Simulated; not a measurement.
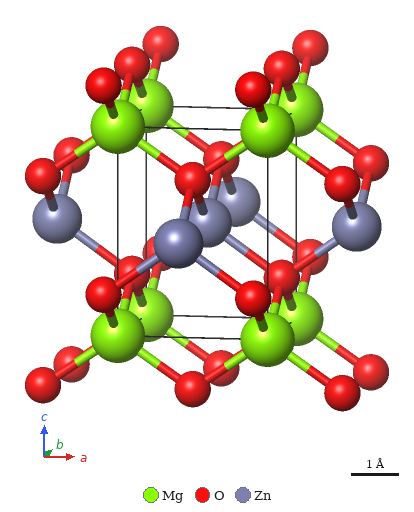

Starting structure of solid MgZnO2 (a generated structure, set up in P-4m2). The picture is a ball-and-stick view of the cell of the calculation, seen slightly off an axis.

Computed with an electronic-structure code, DFT, r2SCAN, plane waves, PAW.

The input:
```yaml
crystal:
  lattice:
    - [3.2822059742, 0.0, 0.0]
    - [0.0, 3.2822059742, 0.0]
    - [0.0, 0.0, 4.5470271596]
  atoms:
    - { symbol: Mg, position: [0.0, 0.0, 0.0] }
    - { symbol: O, position: [0.0, 0.5, 0.2460021064] }
    - { symbol: Zn, position: [0.5, 0.5, 0.5] }
    - { symbol: O, position: [0.5, 0.0, 0.7539978936] }
kpoints:
  mp_grid: { grid: [8, 8, 6] }
hamiltonian:
  xc: r2scan
scf:
  occupations: { method: fermi_dirac, width: 0.02 }
relax:
  f_tol: 0.005
  cell: {}
```

Run as
```bash
dft run input.yaml --threads 2 --pin off --max-ram 2211MiB --backend cpu --events-out ev --progress --plain --runs-dir out
```

### Where does the relaxation end?

The largest moves relative to the cell, 0.004 Å, are those of O2 and O4. O2 goes along +c. Mg and Zn stay in place. Cell: a = b 3.282 → 3.240 Å (−1.3 %), c 4.547 → 4.496 Å (−1.1 %). Volume −3.6 %. Some distances before and after: O2–Zn3 2.007 → 1.980 Å, Mg1–O2 1.986 → 1.964 Å. The space group stays P-4m2 (No. 115). The energy falls by 6.9 meV per atom in 3 accepted moves (4 points after the start). Largest force component: 0.1 eV/Å at the start, 0.00068 eV/Å at the end. Pressure: −4.71 GPa at the start and 0.01 GPa at the end. The SCF was repeated once at an unchanged geometry on a basis and grid sized afresh for the cell, which shifted the energy by 0.2 meV per atom at most.

The structure at the end:

```
CELL_PARAMETERS angstrom
3.24023 0.00000 0.00000
0.00000 3.24023 0.00000
0.00000 0.00000 4.49646
ATOMIC_POSITIONS crystal
Mg 0.00000 0.00000 0.00000
O 0.00000 0.50000 0.24697
Zn 0.50000 0.50000 0.50000
O 0.50000 0.00000 0.75303
```

After the run, drawn alike:

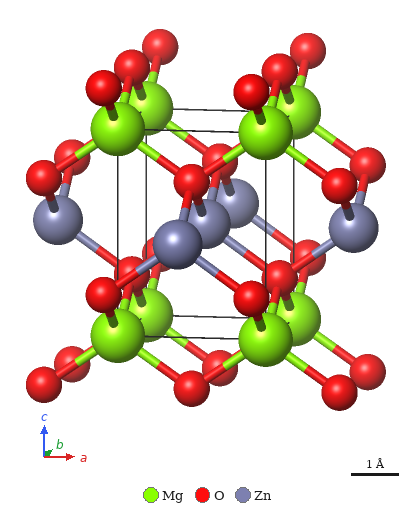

Run time: the r2SCAN relaxation behind this (4 atoms in its input) needed 40 s of wall time on 2 threads of Intel Xeon Platinum 8259CL (Skylake/Cascade Lake). The host was shared with other jobs. The program was a development build.
